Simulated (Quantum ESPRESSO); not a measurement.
System: CuO.

Input file:

```
&CONTROL
  calculation = 'scf'
  prefix = 'pwscf'
  outdir = './tmp'
  pseudo_dir = './pseudo'
  tprnfor = .true.
  tstress = .true.
  disk_io = 'low'
/
&SYSTEM
  ibrav = 0
  celldm(1) = 8
  nat = 4
  ntyp = 2
  ecutwfc = 54
  ecutrho = 324
  nbnd = 34
  occupations = 'smearing'
  smearing = 'fd'
  degauss = 0.00367493
/
&ELECTRONS
  conv_thr = 8d-10
  electron_maxstep = 120
  mixing_beta = 0.5
/
ATOMIC_SPECIES
Cu    63.5460 Cu.LDA_PW-JTH.UPF
O     15.9990 O.LDA_PW-JTH.UPF
CELL_PARAMETERS alat
  0.7510558453978   0.0000000000000   0.0000000000000
 -0.3755279226989   0.6504334425374   0.0000000000000
  0.0000000000000   0.0000000000000   1.0467879754397
ATOMIC_POSITIONS crystal
Cu     0.0000000000    0.0000000000    0.0000000000
Cu     0.0000000000    0.0000000000    0.5000000000
O      0.3333333333    0.6666666667    0.2500000000
O      0.6666666667    0.3333333333    0.7500000000
K_POINTS automatic
10 10 6 0 0 0
```

Command:

```sh
OMP_NUM_THREADS=1 pw.x -in pw.in > pw.out
OMP_NUM_THREADS=1 pp.x -in pp_density.in > pp_density.out
OMP_NUM_THREADS=1 pp.x -in pp_potential.in > pp_potential.out
OMP_NUM_THREADS=1 pw.x -in bands.in > bands.out
```

Below, planes, directions and counts refer to the conventional cell (a = 3.18 Å, b = 3.18 Å, c = 4.43 Å, α = 90.00°, β = 90.00°, γ = 120.00°).

Space group P6₃/mmc; a generated structure, not necessarily the stable one; built by placing these elements on a known structure type; computed pressure about −10 GPa in this cell.

Theory: Quantum ESPRESSO, Kohn-Sham DFT of a periodic cell, LDA, JTH 2.0 LDA.

What can the converged valence pseudo-density tell about the bonding?

Answer. Cu–O (2.14 Å): the density is about 0.42 e/Å³ at the midpoint.
Cu–Cu (2.22 Å): ρ is about 0.43 e/Å³ halfway.

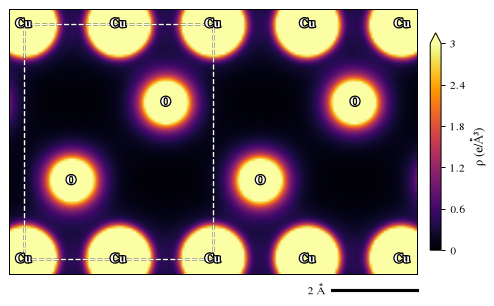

Computed valence pseudo-density on the (110) plane of the conventional cell. 

Core electrons are replaced by pseudopotentials, and the valence fields are smoothed inside the atomic spheres.

The LDA band structure behind this (4 atoms in its input) took 2.2 min (wall time) on one thread of Intel Xeon Platinum 8259CL (Skylake/Cascade Lake). The host was shared, so the time is rough. Quantum ESPRESSO was version 7.5.
